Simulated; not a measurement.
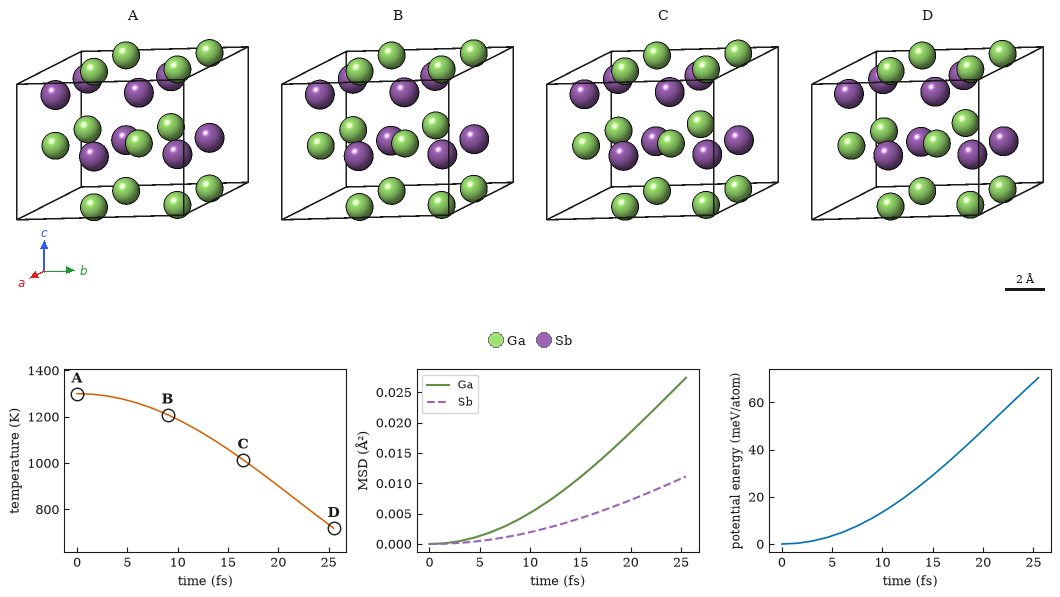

A Born-Oppenheimer molecular dynamics run of a 16-atom cell of GaSb (built on the wurtzite type), of which 26 fs are on record. Frames (A at 0 fs, B at 9 fs, C at 16.5 fs, D at 26 fs) and the history of the run. The picture is a spheres-only view of the simulation cell, seen slightly off an axis.

The calculation used an electronic-structure code, DFT, PBEsol, plane waves, PAW. Set-up: plane-wave cutoff 420 eV; k-point mesh 3 × 3 × 2; Fermi-Dirac smearing 0.112 eV; constant energy (NVE); velocities drawn for 1300 K; time step 1.5 fs.

Input file:
```yaml
crystal:
  lattice:
    - [8.6472775841, 1.0e-10, 0.0]
    - [-4.3236387921, 7.4887620614, 0.0]
    - [0.0, 0.0, 7.1199593354]
  atoms:
    - { symbol: Ga, position: [0.1666666667, 0.3333333333, 0.0004501404] }
    - { symbol: Ga, position: [0.3333333333, 0.1666666667, 0.5004501404] }
    - { symbol: Sb, position: [0.1666666667, 0.3333333333, 0.3745498596] }
    - { symbol: Sb, position: [0.3333333333, 0.1666666667, 0.8745498596] }
    - { symbol: Ga, position: [0.1666666667, 0.8333333333, 0.0004501404] }
    - { symbol: Ga, position: [0.3333333333, 0.6666666667, 0.5004501404] }
    - { symbol: Sb, position: [0.1666666667, 0.8333333333, 0.3745498596] }
    - { symbol: Sb, position: [0.3333333333, 0.6666666667, 0.8745498596] }
    - { symbol: Ga, position: [0.6666666667, 0.3333333333, 0.0004501404] }
    - { symbol: Ga, position: [0.8333333333, 0.1666666667, 0.5004501404] }
    - { symbol: Sb, position: [0.6666666667, 0.3333333333, 0.3745498596] }
    - { symbol: Sb, position: [0.8333333333, 0.1666666667, 0.8745498596] }
    - { symbol: Ga, position: [0.6666666667, 0.8333333333, 0.0004501404] }
    - { symbol: Ga, position: [0.8333333333, 0.6666666667, 0.5004501404] }
    - { symbol: Sb, position: [0.6666666667, 0.8333333333, 0.3745498596] }
    - { symbol: Sb, position: [0.8333333333, 0.6666666667, 0.8745498596] }
kpoints:
  mp_grid: { grid: [3, 3, 2] }
hamiltonian:
  xc: pbesol
scf:
  occupations: { method: fermi_dirac, width: 0.112 }
md:
  ensemble: nve
  temperature: 1300
  timestep: 1.5
  n_steps: 20
  initial_velocities: maxwell_boltzmann
  seed: 8020
```

Command:
```bash
dft run input.yaml --threads 4 --pin off --max-ram 3686MiB --backend cpu --events-out ev --progress --plain --runs-dir out
```

**What do the frames and curves show?**

The mean temperature in the second half is 915 K (standard deviation 125 K). The potential energy still changes at the end, so equilibrium isn't shown. The potential energy in the second half lies on average 46.7 meV per atom above the first frame. In the second half of the run the atoms are, in the root-mean-square, this far from where they began (common drift taken out): Ga 0.13 Å, Sb 0.08 Å. The run lasts only 26 fs, too short to tell vibration from diffusion. The run was cut off by its time limit after 17 steps.

Cost: the PBEsol dynamics run behind this (16 atoms in its input) was stopped at its time limit after 7.6 min of wall time on 4 threads of Arm Neoverse N1. The host was shared, so the time is rough. The program was a development build.
